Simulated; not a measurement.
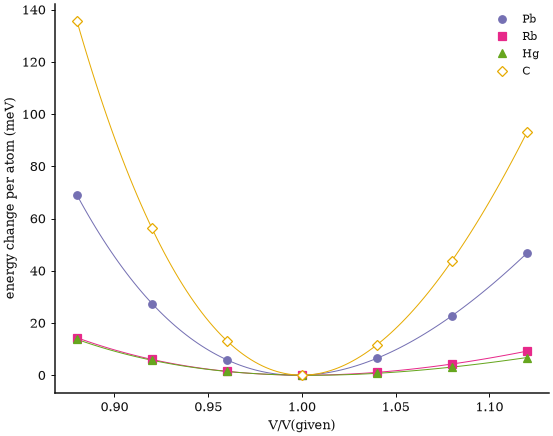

The plot gives the computed energy change per atom against V/V(given), with one curve for each element, for C, Hg, Pb and Rb (all in space group P6_3/mmc (No. 194)).

How it was computed, with an electronic-structure code: plane-wave DFT, scalar-relativistic PAW made under PBE with cores redone for the functional, no dispersion; the given relaxed cell is scaled uniformly, energy at zero smearing counts from the unscaled cell, pressure at the given Fermi-Dirac smearing is positive in compression. Level: PBE, no spin polarisation.

```json
{"setting": "wave cutoff", "value": "420 eV"}
```

Settings that differ: Pb: k mesh 11×11×3, smearing width 0.1 eV; Rb: k mesh 8×8×3, smearing width 0.1 eV; Hg: k mesh 12×12×4, smearing width 0.1 eV; C: k mesh 12×12×7, smearing width 0.05 eV; V(given) differs: Pb 31.93 Å³/atom, Rb 91.29 Å³/atom, Hg 31.13 Å³/atom, C 5.71 Å³/atom.

Caveats: bonds stretch with the cell, so the curve is stiffer than the relaxed crystal (C); no dispersion: the cell expands far past the measured one (Hg).

Timing: 28 timed runs behind this (PBE equation of state; inputs of 4 atoms) took 1.3 to 20 s of wall time each (median 11 s), on one thread of Intel Xeon Platinum 8259CL (Skylake/Cascade Lake). The hosts were shared with other jobs. The program was a development build.
